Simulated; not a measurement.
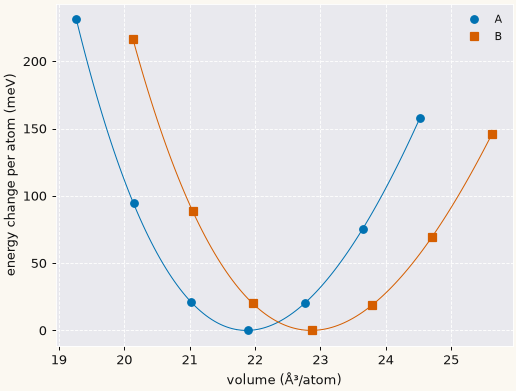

The figure compares two calculations of the energy against volume, each curve from its own zero. The first is for Re, space group Fd-3m (No. 227).

The cell holds 2 atoms.

Calculation: plane-wave DFT, scalar-relativistic PAW made under PBE with cores redone for the functional, no dispersion; the given relaxed cell is scaled uniformly, energy at zero smearing counts from the unscaled cell, pressure at the given Fermi-Dirac smearing is positive in compression. Level: PBEsol, no spin polarisation.

| setting | value |
| --- | --- |
| wave cutoff | 420 eV |
| smearing width | 0.1 eV |
| k mesh | 11×11×11 |

In the second, the level changes from PBEsol to RPBE, each curve being scaled from that level's own relaxed cell.

Q: Which of A and B is the second calculation, and what did the change do?

A: B. The equilibrium volume rises from 21.87 to 22.86 Å³/atom (+4.5 %) and the bulk modulus falls from 192 to 171 GPa (−11 %).

V0 and the bulk modulus come from third-order Birch–Murnaghan fits.

Wall times with 2 atoms in the input: PBEsol equation of state (7 runs), 0.81 to 1.5 s each on 2 threads of Intel Xeon 6975P-C (Granite Rapids); RPBE equation of state (7 runs), 1.3 to 1.8 s each on 2 threads (processor not recorded). This isn't a like-for-like benchmark. Some hosts were shared with other jobs. The program was a development build.
